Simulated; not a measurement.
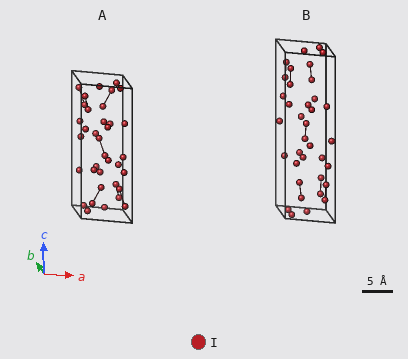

Two geometries of a crystal of I (built on the alpha-boron_166 type) (coarse preliminary run), drawn at one scale. One is the start of a relaxation, the other its converged end. A ball-and-stick model of the conventional cell (3 times the calculation's cell), seen slightly off an axis. Lengths and directions refer to the drawn axes.

All numbers below come from DFT PBE, scalar-relativistic, plane waves, PAW. (plane-wave cutoff 420 eV; k-point mesh 3 × 3 × 3; occupations gaussian; smearing width 0.1 eV; no spin polarisation; cell and atoms relaxed; force threshold 0.04 eV/Å; at most 70 steps)

Which one is relaxed?

Structure B is the relaxed one. Case: alpha-boron type (R-3m, No. 166). The largest moves relative to the cell, 0.96 Å, are those of I atoms. Cell: a = b 9.185 → 9.014 Å (−1.9 %), c 23.497 → 29.039 Å (+23.6 %). Volume +19.0 %. Near-neighbour distances that change, for instance: I–I 3.275 → 4.780 Å, I–I 3.375 → 4.718 Å, I–I 3.761 → 3.348 Å, I–I 3.121 → 2.746 Å. The space group stays R-3m (No. 166). Over 9 accepted moves (12 points after the start) the energy falls by 436 meV per atom. The largest force component goes from 1 to 0.013 eV/Å. The pressure goes from 2.36 to 0.06 GPa. The line search rejected the trial step at point 7 of the run, counted from 0. The SCF was repeated twice at an unchanged geometry on a basis and grid sized afresh for the cell, which shifted the energy by 6.8 meV per atom at most. The run took about 7 core-minutes on a shared host.
